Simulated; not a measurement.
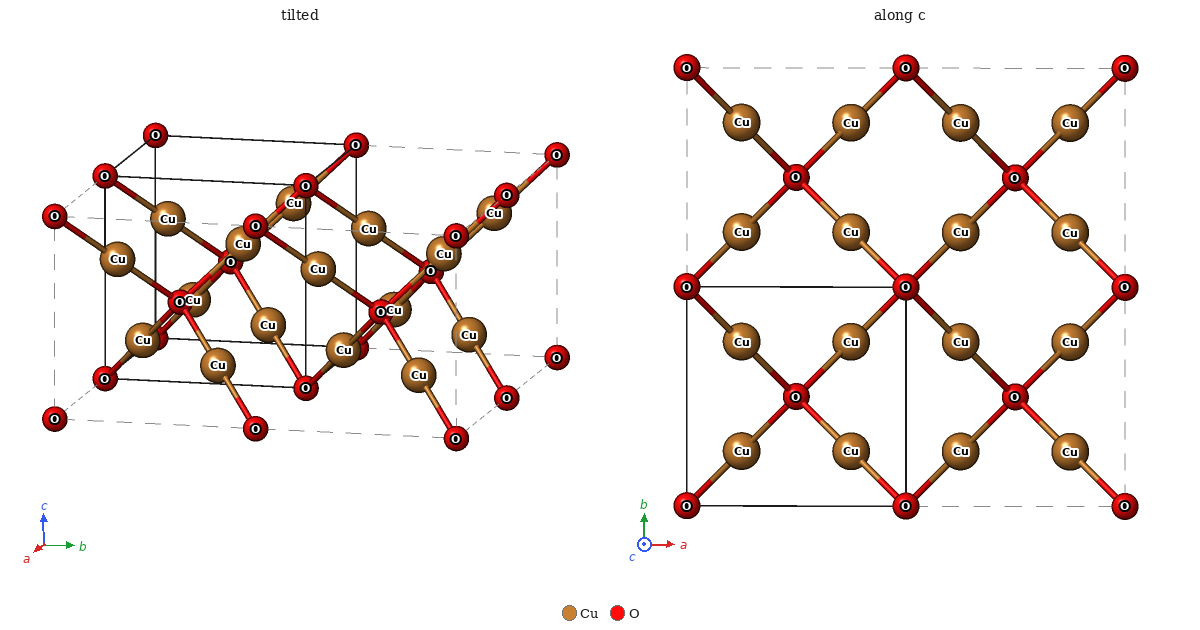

The figure gives a ball-and-stick picture of the atoms, viewed slightly off an axis and along the c axis. The drawing covers 2×2×1 cells, and the solid lines enclose one unit cell.

Cu2O, a = 4.30 Å, b = 4.30 Å, c = 4.30 Å, α = 89.90°, β = 89.90°, γ = 90.10°.

Run with an electronic-structure code, DFT PBE+U, scalar-relativistic, plane waves, PAW and these settings: an energy cutoff of 420 eV, k-points about 0.12 Å⁻¹ apart, Gaussian smearing of 0.02 eV, U_eff = 4.00 eV on Cu d, no spin polarisation.

**Classify it as metallic or gapped, with the value.**

A semiconductor at this level, with a gap of 0.73 eV, direct.

**Would the cell expand or shrink if it could?**

The computed pressure is 2.4 GPa (compressed: it would expand).

Its origin is a structure as deposited in the Crystallography Open Database. Earlier steps of the study may have refined or changed the cell and positions. It went into a calculation with the program.

Run time: the PBE+U single point behind this (6 atoms in its input) took 4.7 min of wall time on one thread of Arm Neoverse V1, with a peak memory of 2.4 GiB. The host was shared, and the program was a development build.
